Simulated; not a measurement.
# Two runs on CuAgO₂

System: CuAgO₂ (C2/m, 4 atoms in the cell).
Method of the first run: DFT, PBE, plane waves, PAW, Ueff = 1 eV on Cu d, no spin polarisation.

Text and figures count atoms from 1; the logs count them from 0 in places.

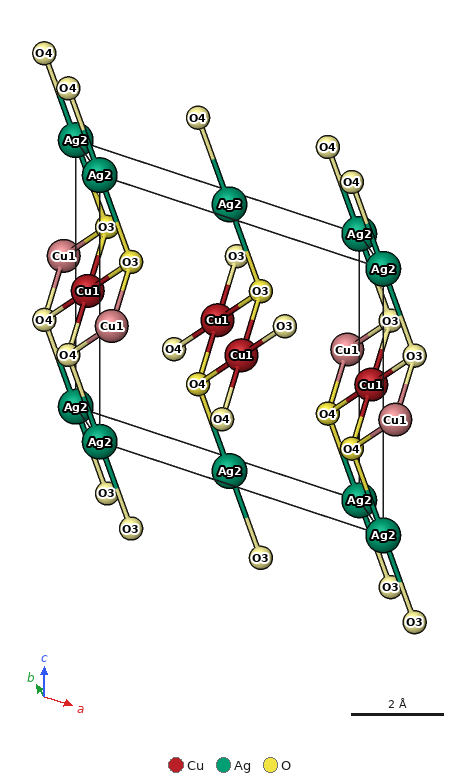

Fig. 1: The input geometry (ball-and-stick view of the cell 2 times as large as that of the calculation, set on its symmetry axes, seen slightly off an axis; neighbours outside the cell are drawn fainter; atoms are numbered from 1 in the order of the input).

**Input, the first run**
```yaml
crystal:
  lattice:
    - [3.3696031558, -1.409290701, -0.0524791579]
    - [3.3696031558, 1.409290701, -0.0524791579]
    - [-2.1081063359, 0.0, 5.6528551538]
  atoms:
    - { symbol: Cu, position: [0.5, 0.5, 0.5] }
    - { symbol: Ag, position: [0.0, 0.0, 0.0] }
    - { symbol: O, position: [0.110697998, 0.110697998, 0.7133323526] }
    - { symbol: O, position: [0.889302002, 0.889302002, 0.2866676474] }
kpoints:
  mp_grid: { grid: [14, 14, 7] }
scf:
  occupations: { method: fermi_dirac, width: 0.05 }
hamiltonian:
  xc: pbe
  pseudopotentials: { kind: paw }
  hubbard: { sites: [{ species: Cu, l: d, u_eff: 1.0 }], double_counting: fll }
output:
  forces: true
  stress: true
  eigenvalues: true
  populations: true
```

Launched with:
```bash
dft run input.yaml --threads 1 --pin off --max-ram 3072MiB --backend cpu --events-out ev --progress --plain --runs-dir out
```

Hardware: 1 thread of Intel Xeon (Granite Rapids), 64 GiB of memory available, shared host.

**Output, shortened to warnings, some set-up lines, iterations and results (the first run)**
```
Basis set: ecut = 420 eV, 1015 PW (Γ), exchange–correlation on 50×50×90 points (8 copies of the dense FFT grid, shifted against one another)
Symmetry: 4 space group operations
k-points: 372 of 1372
Initial density: superposition of atomic densities (chi_scale 0.1, normalization cell, long waves of neutral atoms under a Hubbard term (reshape's long-wave potential 0.17 eV rms, cloud 2.11 Å wide))
[...]
SCF iter   1: F=—  HF=-15347.391595 eV  |F-HF|=—  |Δ(HF+E_count)|=         —  Δρ=1.14e-1  dr2=5.16e0  ethr=3.10e-3  ⟨swp⟩=5.6  Hψ=40467  notcnv=0
SCF iter   2: F=—  HF=-15347.204714 eV  |F-HF|=—  |Δ(HF+E_count)|=   1.87e-1  Δρ=7.34e-2  dr2=1.66e0  ethr=3.10e-3  ⟨swp⟩=2.3  Hψ=25372  notcnv=0  defer=92
SCF iter   3: F=—  HF=-15347.341301 eV  |F-HF|=—  |Δ(HF+E_count)|=   1.37e-1  Δρ=1.03e-1  dr2=4.19e0  ethr=3.10e-3  ⟨swp⟩=2.7  Hψ=25404  notcnv=0  defer=6
SCF iter   4: F=—  HF=-15346.791105 eV  |F-HF|=—  |Δ(HF+E_count)|=   5.50e-1  Δρ=1.42e-2  dr2=8.81e-2  ethr=3.10e-3  ⟨swp⟩=2.1  Hψ=20449  notcnv=0  defer=36
SCF iter   5: F=—  HF=-15346.776186 eV  |F-HF|=—  |Δ(HF+E_count)|=   1.49e-2  Δρ=7.67e-3  dr2=1.79e-2  ethr=1.76e-4  ⟨swp⟩=2.1  Hψ=16197  notcnv=0  defer=6
SCF iter   6: F=—  HF=-15346.778736 eV  |F-HF|=—  |Δ(HF+E_count)|=   2.55e-3  Δρ=3.91e-3  dr2=7.16e-3  ethr=3.58e-5  ⟨swp⟩=2.1  Hψ=18276  notcnv=0  defer=2
SCF iter   7: F=—  HF=-15346.778394 eV  |F-HF|=—  |Δ(HF+E_count)|=   3.42e-4  Δρ=1.21e-3  dr2=4.71e-4  ethr=1.43e-5  ⟨swp⟩=1.0  Hψ=11281  notcnv=0  defer=1
SCF iter   8: F=—  HF=-15346.778462 eV  |F-HF|=—  |Δ(HF+E_count)|=   6.84e-5  Δρ=4.34e-4  dr2=5.22e-5  ethr=9.41e-7  ⟨swp⟩=1.0  Hψ=11316  notcnv=0
SCF iter   9: F=—  HF=-15346.778489 eV  |F-HF|=—  |Δ(HF+E_count)|=   2.72e-5  Δρ=1.05e-4  dr2=3.44e-6  ethr=1.04e-7  ⟨swp⟩=2.7  Hψ=17097  notcnv=0
SCF iter  10: F=—  HF=-15346.778490 eV  |F-HF|=—  |Δ(HF+E_count)|=   4.66e-7  Δρ=3.63e-5  dr2=3.25e-7  ethr=6.89e-9  ⟨swp⟩=1.5  Hψ=14828  notcnv=0
SCF iter  11: F=-15346.778490 eV  HF=-15346.778490 eV  |F-HF|=3.76e-8  |Δ(HF+E_count)|=   4.06e-8  Δρ=1.32e-5  dr2=5.95e-8  ethr=2.00e-10  ⟨swp⟩=4.4  Hψ=39515  notcnv=0
SCF 1 converged in 11 iterations: F = -15346.778490 eV  dr2 = 5.95e-8
SCF converged after 11 iterations
Free energy (F): -15346.778490 eV
Harris-Foulkes:  -15346.778490 eV  (|F-HF|=3.76e-8)
Internal energy: -15346.766641 eV  (E = F + TS)
E sigma→0 (E₀):  -15346.772565 eV
Entropy (-TS):   -0.011849 eV (-2.962 meV/atom)
Fermi energy:    9.720844 eV
--- Per-component energies (eV) ---
  E_band       = -843.526560
  E_kinetic    = 1168.716320
  E_local      = -8488.164221  (includes V_loc(G=0)·N_el)
  E_nonlocal   = 560.764964
  E_hartree    = 3686.109871
  E_xc         = -418.740274
  E_vxc        = -534.320574  (∫ρ·V_xc dr)
  E_hubbard    = 0.267651  (on-site DFT+U / exact-exchange correction)
  E_vhub       = -4.088088  (the Hubbard potential's part of the band-sum identity)
  E_paw        = -5872.431965  (= ΣΔE_a)
  E_vpaw       = -918.667614  (= ΣTr[D̂ρ^β])
  E_aug_tail   = 0.005167  (compensation charges beyond the density's cutoff)
  E_ewald      = -5983.294154
  E_smearing   = -0.011849  (= −TS)
  E_closure    = -0.000000  (closes the sum)
  Σ components = -15346.778490   (vs F -15346.778490, Δ=0.00e0)
--- Forces (eV/Å), atoms counted from 1 ---
  atom   1  Cu     0.00000000     0.00000000     0.00000000
  atom   2  Ag     0.00000000     0.00000000    -0.00000000
  atom   3  O      0.00925691     0.00000000     0.05792499
  atom   4  O     -0.00925691    -0.00000000    -0.05792499
  max |Σ_I F_I| component: 0.00e0 eV/Å
--- Stress (GPa, compression-positive) ---
       -0.068109      -0.000000       0.104321
       -0.000000       0.415918      -0.000000
        0.104301      -0.000000       0.212018
  P = ⅓ Tr σ = 0.1866 GPa (1.866 kbar)
Occupation matrices written to [file]
--- Löwdin populations: 4 sites ---
  site symbol       q [e]
     0     Cu     17.8201
     1     Ag     18.3093
     2      O      6.8277
     3      O      6.8277
  spilling = 0.004303 (of n_electrons = 50.000000)
```

The input of the second run differs as follows (lines with − go, lines with + come):
```diff
-  hubbard: { sites: [{ species: Cu, l: d, u_eff: 1.0 }], double_counting: fll }
+  write_density: true
+  write_potential: true
+  elf: true
+  volumetric_format: npy
```

How does the second run compare with the first run?

The total energies belong to different models, so their difference says nothing on which is more stable or more accurate. The pressure goes from 0.19 to 0.00 GPa. The largest force goes from 0.059 to 0.000 eV/Å. The SCF takes 8 iterations against 11. On the same kind of shared host the second run took about 0.69 times as long. The two runs start from different initial densities, which also moves the count.

**Output, shortened to warnings, some set-up lines, iterations and results (the second run)**
```
Basis set: ecut = 420 eV, 1015 PW (Γ), exchange–correlation on 50×50×90 points (8 copies of the dense FFT grid, shifted against one another)
Symmetry: 4 space group operations
k-points: 372 of 1372
Initial density: superposition of atomic densities (neutral atoms: chi_scale 0, normalization atom), corrected by the library's trained network
[...]
SCF iter   1: F=—  HF=-15347.055968 eV  |F-HF|=—  |Δ(HF+E_count)|=         —  Δρ=1.01e-2  dr2=5.47e-2  ethr=1.77e-3  ⟨swp⟩=6.1  Hψ=44470  notcnv=0
SCF iter   2: F=—  HF=-15347.049893 eV  |F-HF|=—  |Δ(HF+E_count)|=   6.08e-3  Δρ=3.88e-3  dr2=5.03e-3  ethr=1.09e-4  ⟨swp⟩=2.3  Hψ=20052  notcnv=0
SCF iter   3: F=—  HF=-15347.049446 eV  |F-HF|=—  |Δ(HF+E_count)|=   4.47e-4  Δρ=1.95e-3  dr2=1.85e-3  ethr=1.01e-5  ⟨swp⟩=2.0  Hψ=19364  notcnv=0
SCF iter   4: F=—  HF=-15347.049265 eV  |F-HF|=—  |Δ(HF+E_count)|=   1.80e-4  Δρ=4.13e-4  dr2=1.41e-4  ethr=3.69e-6  ⟨swp⟩=1.8  Hψ=14276  notcnv=0
SCF iter   5: F=—  HF=-15347.049244 eV  |F-HF|=—  |Δ(HF+E_count)|=   2.12e-5  Δρ=3.38e-4  dr2=4.66e-5  ethr=2.82e-7  ⟨swp⟩=2.0  Hψ=16873  notcnv=0
SCF iter   6: F=—  HF=-15347.049236 eV  |F-HF|=—  |Δ(HF+E_count)|=   7.85e-6  Δρ=5.40e-5  dr2=1.08e-6  ethr=9.31e-8  ⟨swp⟩=1.8  Hψ=13677  notcnv=0
SCF iter   7: F=—  HF=-15347.049236 eV  |F-HF|=—  |Δ(HF+E_count)|=   7.36e-8  Δρ=2.31e-5  dr2=1.88e-7  ethr=2.16e-9  ⟨swp⟩=1.6  Hψ=14002  notcnv=0
SCF iter   8: F=-15347.049236 eV  HF=-15347.049236 eV  |F-HF|=9.88e-9  |Δ(HF+E_count)|=   1.44e-8  Δρ=6.01e-6  dr2=1.38e-8  ethr=2.00e-10  ⟨swp⟩=7.0  Hψ=63475  notcnv=0
SCF 1 converged in 8 iterations: F = -15347.049236 eV  dr2 = 1.38e-8
SCF converged after 8 iterations
Free energy (F): -15347.049236 eV
Harris-Foulkes:  -15347.049236 eV  (|F-HF|=9.88e-9)
Internal energy: -15347.036969 eV  (E = F + TS)
E sigma→0 (E₀):  -15347.043103 eV
Entropy (-TS):   -0.012267 eV (-3.067 meV/atom)
Fermi energy:    9.761539 eV
--- Per-component energies (eV) ---
  E_band       = -840.744059
  E_kinetic    = 1168.591380
  E_local      = -8485.992573  (includes V_loc(G=0)·N_el)
  E_nonlocal   = 559.971969
  E_hartree    = 3684.212366
  E_xc         = -418.792766
  E_vxc        = -534.389772  (∫ρ·V_xc dr)
  E_paw        = -5871.738359  (= ΣΔE_a)
  E_vpaw       = -917.363511  (= ΣTr[D̂ρ^β])
  E_aug_tail   = 0.005169  (compensation charges beyond the density's cutoff)
  E_ewald      = -5983.294154
  E_smearing   = -0.012267  (= −TS)
  E_closure    = 0.000000  (closes the sum)
  Σ components = -15347.049236   (vs F -15347.049236, Δ=0.00e0)
--- Forces (eV/Å), atoms counted from 1 ---
  atom   1  Cu     0.00000000     0.00000000     0.00000000
  atom   2  Ag     0.00000000     0.00000000     0.00000000
  atom   3  O     -0.00009672     0.00000000    -0.00005584
  atom   4  O      0.00009672    -0.00000000     0.00005584
  max |Σ_I F_I| component: 0.00e0 eV/Å
--- Stress (GPa, compression-positive) ---
        0.019015      -0.000000      -0.023163
       -0.000000      -0.005236      -0.000000
       -0.023153      -0.000000      -0.011404
  P = ⅓ Tr σ = 0.0008 GPa (0.008 kbar)
--- Löwdin populations: 4 sites ---
  site symbol       q [e]
     0     Cu     17.8081
     1     Ag     18.3111
     2      O      6.8310
     3      O      6.8310
  spilling = 0.004378 (of n_electrons = 50.000000)
```

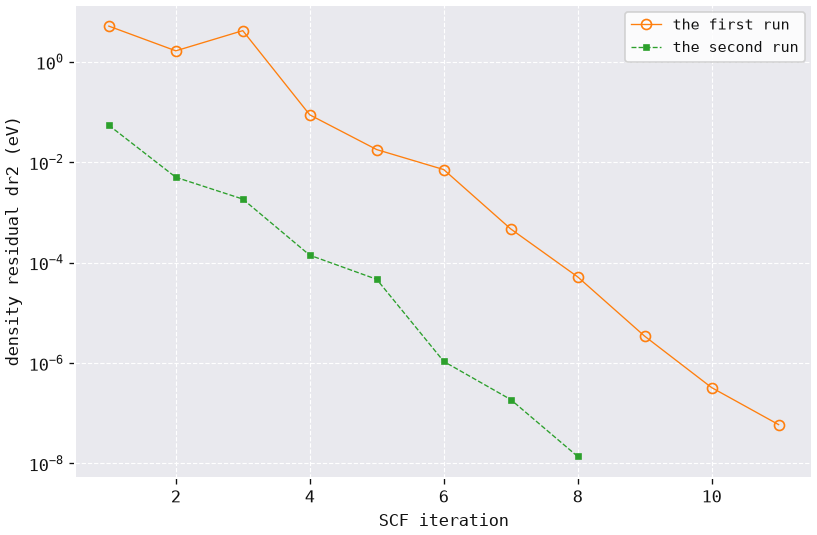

Fig. 2: Convergence of the two runs: density residual dr2 against the SCF iteration. The first run takes 11 iterations in all, and the second run takes 8.

**The two runs side by side**

```csv
quantity,the first run,the second run
outcome,converged,converged
free energy per atom (eV),−3836.6946,−3836.7623
"energy per atom, smearing taken to zero (eV)",−3836.6931,−3836.7608
pressure (GPa),0.19,0.00
largest force (eV/Å),0.059,0.000
SCF iterations,11,8
irreducible k-points,372,372
plane waves at Γ,1015,1015
wall time (shared host),31 s,22 s
```

For both runs: The run has no spin polarisation, so a magnetic state may lie lower.
